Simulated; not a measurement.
The calculation's input:

```
crystal:
  lattice:
    - [4.6750741781, 2.6991553352, 3.6603900248]
    - [-4.6750741781, 2.6991553352, 3.6603900248]
    - [0.0, -5.3983106704, 3.6603900248]
  atoms:
    - { symbol: Mo, position: [0.2232559648, 0.4139637833, 0.5460400172] }
    - { symbol: Mo, position: [0.5460400172, 0.2232559648, 0.4139637833] }
    - { symbol: Mo, position: [0.4139637833, 0.5460400172, 0.2232559648] }
    - { symbol: Mo, position: [0.7767440352, 0.5860362167, 0.4539599828] }
    - { symbol: Mo, position: [0.4539599828, 0.7767440352, 0.5860362167] }
    - { symbol: Mo, position: [0.5860362167, 0.4539599828, 0.7767440352] }
    - { symbol: Se, position: [0.379542308, 0.1271124008, 0.7475322152] }
    - { symbol: Se, position: [0.7475322152, 0.379542308, 0.1271124008] }
    - { symbol: Se, position: [0.1271124008, 0.7475322152, 0.379542308] }
    - { symbol: Se, position: [0.620457692, 0.8728875992, 0.2524677848] }
    - { symbol: Se, position: [0.2524677848, 0.620457692, 0.8728875992] }
    - { symbol: Se, position: [0.8728875992, 0.2524677848, 0.620457692] }
    - { symbol: Se, position: [0.2137882949, 0.2137882949, 0.2137882949] }
    - { symbol: Se, position: [0.7862117051, 0.7862117051, 0.7862117051] }
kpoints:
  mp_grid: { grid: [6, 6, 6] }
scf:
  occupations: { method: fermi_dirac, width: 0.05 }
hamiltonian:
  xc: pbe
  pseudopotentials: { kind: paw, frozen_core: stored }
output:
  forces: true
  stress: true
  populations: true
  efg: { quadrupole_moments_barn: { Mo: -0.022 } }
  write_density: true
  write_potential: true
  elf: true
  volumetric_format: npy
relax:
  f_tol: 0.02
  max_steps: 60
```

Command:

```sh
dft run input.yaml --threads 4 --pin off --max-ram 8192MiB --backend cpu --events-out ev --progress --plain --runs-dir out
```

Below, planes, directions and counts refer to the conventional cell (a = 9.35 Å, b = 9.35 Å, c = 10.98 Å, α = 90.00°, β = 90.00°, γ = 120.00°).

The fields are those of the relaxed geometry.

Space group R-3; computed pressure about 6 GPa in this cell; computed without spin polarisation.

Theory: DFT, PBE, plane-wave PAW, default files, scalar-relativistic, frozen cores.

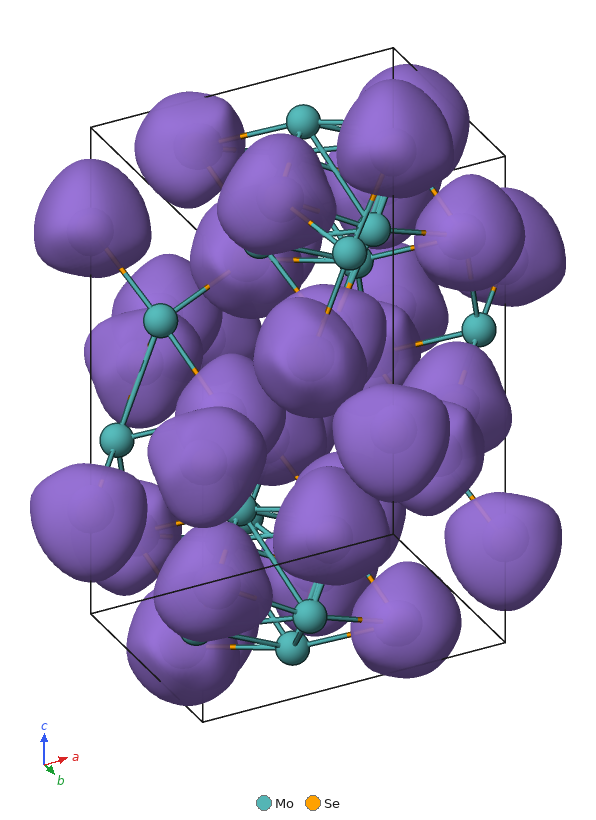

Mo₃Se₄. Isosurface of the ELF at 0.6 (purple), seen at an oblique angle. Core shells and regions of very low density are left out. Sticks mark near contacts.

Core electrons are frozen (PAW), and the valence fields are smoothed inside the atomic spheres.

### Identify the bonds, lone pairs and shells in this picture.

At this value the surface marks out 24 regions wrapped around Se (the valence shell of each), counted in one cell of 42 atoms. Any copies at cell faces, edges or corners count once. Profiles from the grid: Mo–Se (2.52 Å): the ELF is about 0.35 at the midpoint. Mo–Mo (2.67 Å): the ELF is about 0.40 at the midpoint.

Run time: the run behind this (14 atoms in its input) needed 64 s on 4 threads of Intel Xeon Platinum 8488C (Sapphire Rapids), with a peak memory of 1.9 GiB. The host was shared, and the program was a development build.
